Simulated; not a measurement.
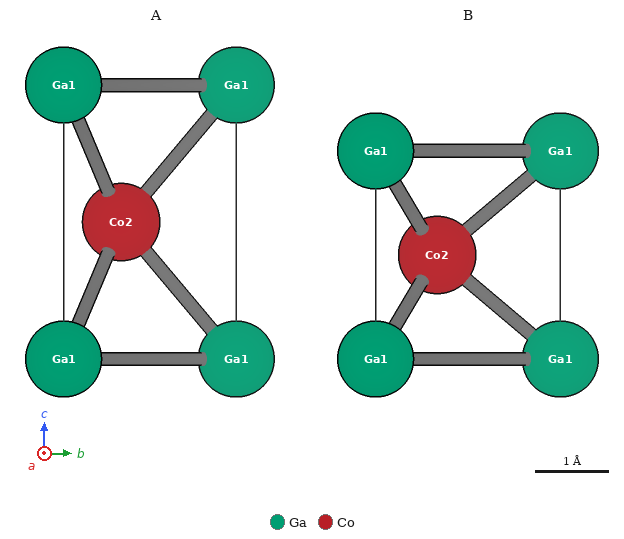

Two geometries of a crystal of GaCo (built on the tungsten carbide_187 type) (coarse preliminary run), drawn at one scale. One is the start of a relaxation, the other its converged end. Style: ball-and-stick. Shown: the cell of the calculation, along the a axis.

Method: DFT PBE, scalar-relativistic, plane waves, PAW. (plane-wave cutoff 420 eV; k-point mesh 6 × 6 × 6; occupations gaussian; smearing width 0.1 eV; collinear spin; cell and atoms relaxed; force threshold 0.04 eV/Å; at most 70 steps)

Q: Which of the two is the end point?

A: Structure A is the relaxed one. Case: tungsten carbide type (P-6m2, No. 187). The energy falls by 0.982 eV per cell of the calculation in 12 accepted moves (16 points after the start). All forces vanish by symmetry, so only the cell relaxes. The pressure goes from 48.50 to 0.02 GPa. The line search rejected the trial step at point 5 of the run, counted from 0. The SCF was repeated 3 times at an unchanged geometry on a basis and grid sized afresh for the cell, which shifted the energy by 96.1 meV per cell of the calculation at most. No atom moves by more than 0.005 Å relative to the cell. The drawn cell changes as follows: a = b 2.962 → 2.768 Å (−6.6 %), c 2.889 → 3.804 Å (+31.7 %); the volume changes by +15.0 %. Near-neighbour distances that change, for instance: Ga1–Co2 2.239 → 2.484 Å, Ga1–Ga1 2.962 → 2.768 Å, Co2–Co2 2.962 → 2.768 Å. The space group stays P-6m2 (No. 187).

The PBE cell relaxation behind this (2 atoms in its input) took 34 s on one thread of Intel Xeon 6975P-C (Granite Rapids), with a peak memory of 0.36 GiB. The command was `dft run input.yaml --threads 1 --pin off --max-ram 2560MiB --backend cpu --events-out ev --progress --plain --runs-dir out`. The host was shared, so the time is rough. The program was a development build.
